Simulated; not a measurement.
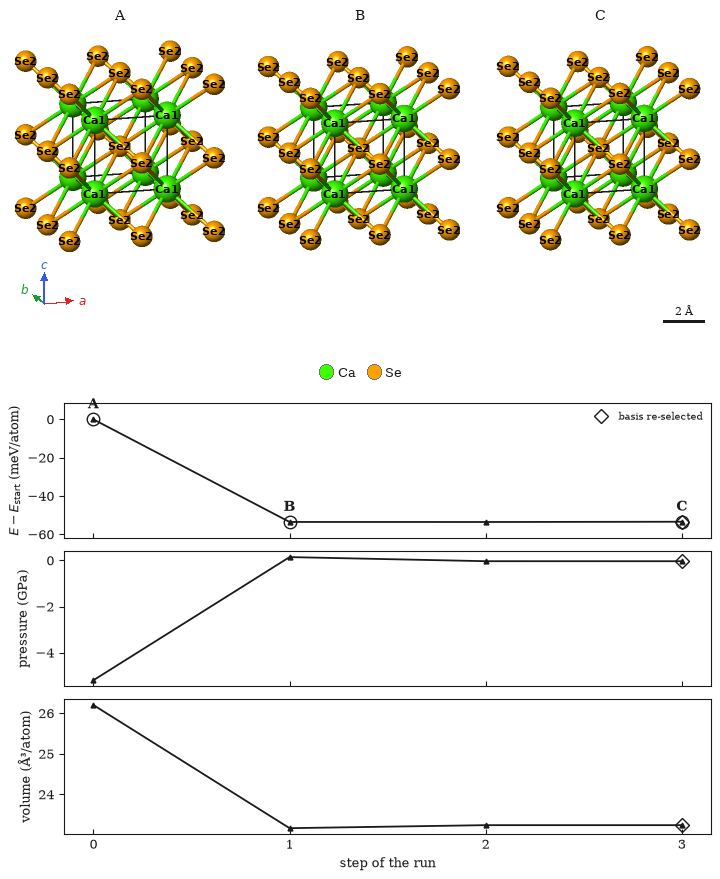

Frames of a relaxation of solid CaSe (built on the CsCl-221 type type), marked on the history of the run. The picture is a ball-and-stick view of the cell of the calculation, seen slightly off an axis.

Computed with DFT, PBEsol, plane waves, PAW. Set-up: plane-wave cutoff 420 eV; k-point mesh 6 × 6 × 6; occupations fermi dirac; smearing width 0.03 eV; no spin polarisation; cell and atoms relaxed; force threshold 0.01 eV/Å; at most 120 steps.

> What happens along the run?

No atom moves by more than 0.005 Å relative to the cell. Cell: a = b = c 3.742 → 3.596 Å (−3.9 %). Volume −11.3 %. Near-neighbour distances that change, for instance: Ca1–Se2 3.241 → 3.114 Å. The space group stays Pm-3m (No. 221). Over 2 accepted moves (3 points after the start) the energy falls by 53.4 meV per atom. All forces vanish by symmetry, so only the cell relaxes. Pressure: −5.19 GPa at the start and −0.03 GPa at the end. At 1 point the geometry stayed and the basis and grid were re-selected for the new cell (energy shift of 0.1 meV per atom at most each time). The run took 2.1 s on 2 threads of AMD EPYC 7R13 Processor (Zen 3), with other jobs on the host, peak memory 0.46 GiB. Energy changes below include the shifts from bases selected anew. From step 0 to 1: volume −11.6 %, energy −53.5 meV per atom. From step 1 to 3: volume +0.3 %, energy +0.1 meV per atom.

```
step  E − E(0), meV/atom  pressure, GPa  volume, Å³/atom                      note
   0                0.00          -5.19           26.204                          
   1              -53.49           0.15           23.169                          
   2              -53.51          -0.03           23.244                          
   3              -53.38          -0.03           23.244  same geometry, new basis
```
